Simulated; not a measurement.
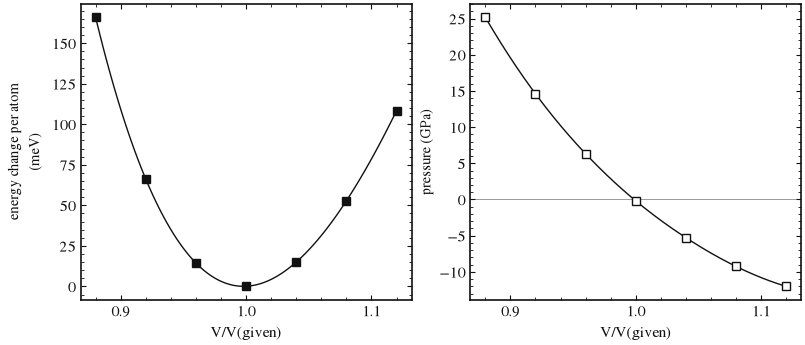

Calculation: plane-wave DFT, scalar-relativistic PAW made under PBE with cores redone for the functional, no dispersion; the given relaxed cell is scaled uniformly, energy at zero smearing counts from the unscaled cell, pressure at the given Fermi-Dirac smearing is positive in compression. Level: r2SCAN, spin-polarised.

- wave cutoff: 500 eV
- smearing width: 0.05 eV
- k mesh: 16×16×16

Cell as given: a = 3.862 Å, b = 3.862 Å, c = 3.862 Å, α = 60.00°, β = 60.00°, γ = 60.00°; 2 atoms.

Caption: Energy change per atom and pressure against V/V(given) for Rh, space group Fd-3m (No. 227).

V(given) is 20.37 Å³/atom.

A third-order Birch–Murnaghan fit gives V0 = 20.33 Å³/atom, B0 = 145 GPa and B′ = 5.1. The energy change per atom is 166 meV at V/V(given) 0.88 and 108 meV at 1.12; the lowest computed point is at V/V(given) 1.00 (0 meV). The pressure falls from 25.19 GPa at V/V(given) 0.88 to −12.01 GPa at 1.12, and changes sign near 1.00.

Time and hardware: 7 timed runs behind this (r2SCAN equation of state; inputs of 2 atoms) took 14 to 24 s of wall time each (median 21 s), on 2 threads of Intel Xeon Platinum 8488C (Sapphire Rapids). The hosts were shared, so the times are rough. The program was a development build.
